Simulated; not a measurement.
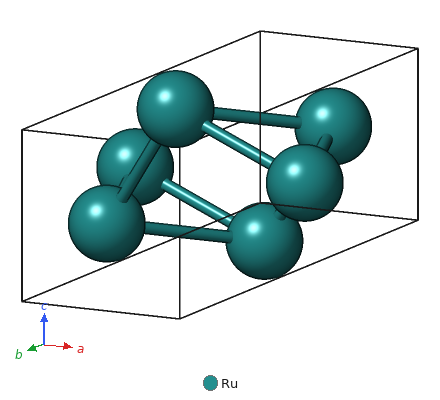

The structure; the drawing may span several cells.

Given this structure, the input geometry of an electronic-structure calculation (not necessarily at equilibrium); the starting structure was generated, so it need not be a known form of this composition, written in its standard cell:

```
Ru
1.0
     2.72865    0.00000    0.00000
     0.00000    8.00449    0.00000
     0.00000    0.00000    2.70591
Ru
4
Direct
  0.50000 0.85565 0.75000
  0.00000 0.64435 0.25000
  0.00000 0.35565 0.75000
  0.50000 0.14435 0.25000
```

### Predict the [101] zone-axis pattern (200 kV, kinematic, B = 0.3 Å²).

The spots form a centred rectangular net whose two shortest vectors correspond to d = 4.00 Å and 1.87 Å, 76.5° apart. They are 0 2 0 and 1 1 -1. The pattern has symmetry 2mm. The lattice centring (C) removes all reflections that break h + k = 2n; reflections such as 1 -7 -1, 1 7 -1 are allowed by the space group alone, but for these atoms absent or too weak to see.

Strongest reflections with d > 0.80 Å, one of each family (|F|² from tabulated Gaussian fits of the electron scattering factors, times a small damping for the curvature of the Ewald sphere):

```csv
hkl,d (Å),I (strongest = 100)
0 4 0,2.001,100
1 1 -1,1.868,70
1 5 -1,1.230,42
0 6 0,1.334,24
2 0 -2,0.961,21
0 2 0,4.002,19
```

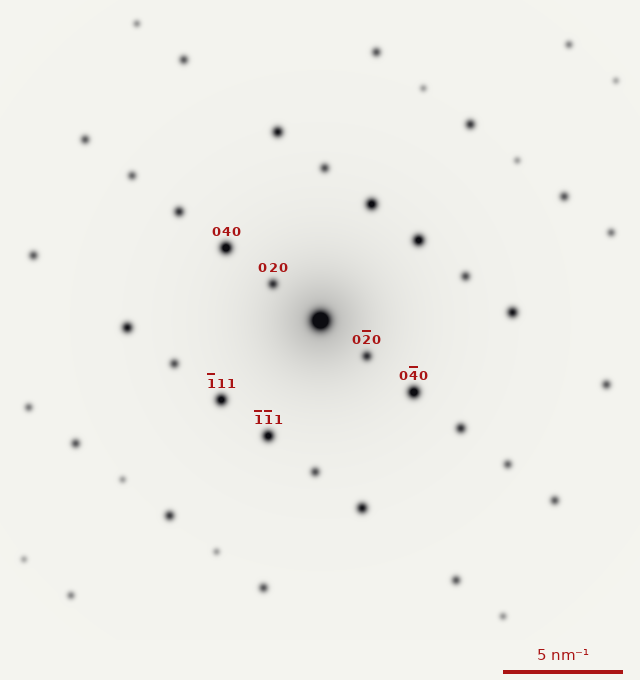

Calculated pattern, seen from the source side with [101] pointing towards the source.

Run time: the calculation behind this (2 atoms in its input) needed 1.9 min on 2 threads of Intel Xeon Platinum 8488C (Sapphire Rapids), with a peak memory of 3.1 GiB. Launch command: `dft run input.yaml --threads 2 --pin off --max-ram 6144MiB --backend cpu --events-out ev --progress --plain --runs-dir out`. The host was shared with other jobs. The program was a development build.
